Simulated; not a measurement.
Structure (in its standard cell), the geometry relaxed with DFT, PAW plane waves, r2scan; the starting structure was generated, so it need not be a known form of this composition:

```xyz
8
Lattice="5.3709 0.0000 0.0000 0.0000 5.3709 0.0000 0.0000 0.0000 5.3709" Properties=species:S:1:pos:R:3 pbc="T T T"
Be    0.0000    0.0000    0.0000
Te    2.6855    0.0000    0.0000
Be    0.0000    2.6855    2.6855
Te    2.6855    2.6855    2.6855
Be    2.6855    0.0000    2.6855
Te    0.0000    0.0000    2.6855
Be    2.6855    2.6855    0.0000
Te    0.0000    2.6855    0.0000
```

Predict the [110] zone-axis pattern (80 kV, kinematic, B = 0.5 Å²).

The spots form a centred rectangular net with both shortest vectors at d = 3.10 Å, 70.5° apart. They are -1 1 -1 and -1 1 1. The pattern has symmetry 2mm. The lattice centring (F) removes all reflections that break h + k = 2n, h + l = 2n.

Strongest reflections with d > 0.95 Å, one of each family (|F|² from tabulated Gaussian fits of the electron scattering factors, times a small damping for the curvature of the Ewald sphere):

```csv
hkl,d (Å),I (strongest = 100)
0 0 2,2.685,100
1 -1 1,3.101,54
2 -2 0,1.899,49
2 -2 2,1.550,30
0 0 4,1.343,21
1 -1 3,1.619,19
```

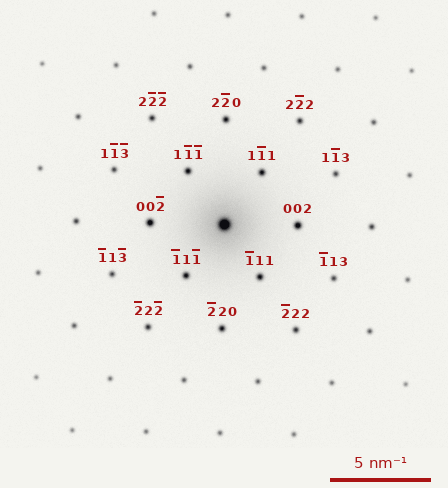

Calculated pattern, seen from the source side with [110] pointing towards the source.

Timing: the run behind this (2 atoms in its input) took 16 s on 2 threads of Arm Neoverse V1, with a peak memory of 0.46 GiB. Command: `dft run input.yaml --threads 2 --pin off --max-ram 3584MiB --backend cpu --events-out ev --progress --plain --runs-dir out`. The host was shared with other jobs. The program was a development build.
